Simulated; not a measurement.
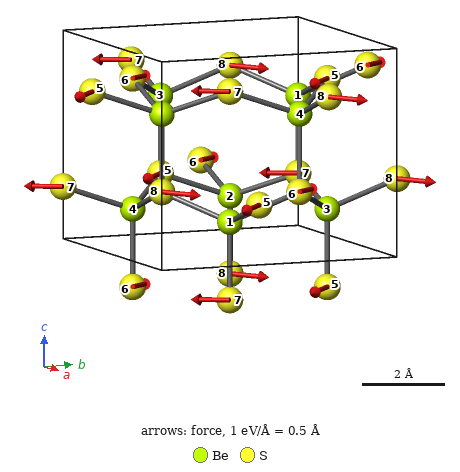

Starting geometry of a crystal of BeS (a generated structure, set up in I4cm) (coarse preliminary run) with the computed forces as red arrows. The picture is a ball-and-stick view of the conventional cell (2 times the calculation's cell), seen slightly off an axis. Lengths and directions refer to the drawn axes.

These are results of DFT PBE, scalar-relativistic, plane waves, PAW, not measurements. (plane-wave cutoff 420 eV; k-point mesh 4 × 4 × 4; occupations gaussian; smearing width 0.1 eV; no spin polarisation; cell and atoms relaxed; force threshold 0.04 eV/Å; at most 70 steps)

> What follows when this structure is relaxed?

It isn't relaxed: the largest force vector, on S atoms, is 2.08 eV/Å. The final displacements follow the starting forces only in part (cosine between the two patterns 0.74). The energy falls by 379 meV per atom in 4 accepted moves (5 points after the start). The largest force component goes from 1.5 to 0.016 eV/Å. The pressure goes from 35.75 to 0.07 GPa. At 1 point the geometry stayed and the basis and grid were re-selected for the new cell (energy shift of 1.0 meV per atom at most each time). The largest moves relative to the cell, 0.093 Å, are those of S5, S6, S7 and S8. S6 goes roughly along [−1 1 0]. By element the largest moves are S 0.093 Å, Be 0.091 Å. Cell: a = b 6.241 → 6.752 Å (+8.2 %), c 5.150 → 5.669 Å (+10.1 %). Volume +28.9 %. Among the contacts that change: S5–S6 2.616 → 3.015 Å, Be1–S7 1.924 → 2.104 Å, Be1–S5 1.961 → 2.139 Å, Be1–S8 1.911 → 2.077 Å. Among the angles between lasting bonds that change: Be1–S5–Be2 83.7° → 76.6°, S7–Be4–S8 83.7° → 89.6°, Be3–S5–Be4 109.9° → 115.8°. The space group stays I4cm (No. 108). The run took 26 s on 1 thread of Arm Neoverse V1, with other jobs on the host, peak memory 0.33 GiB.
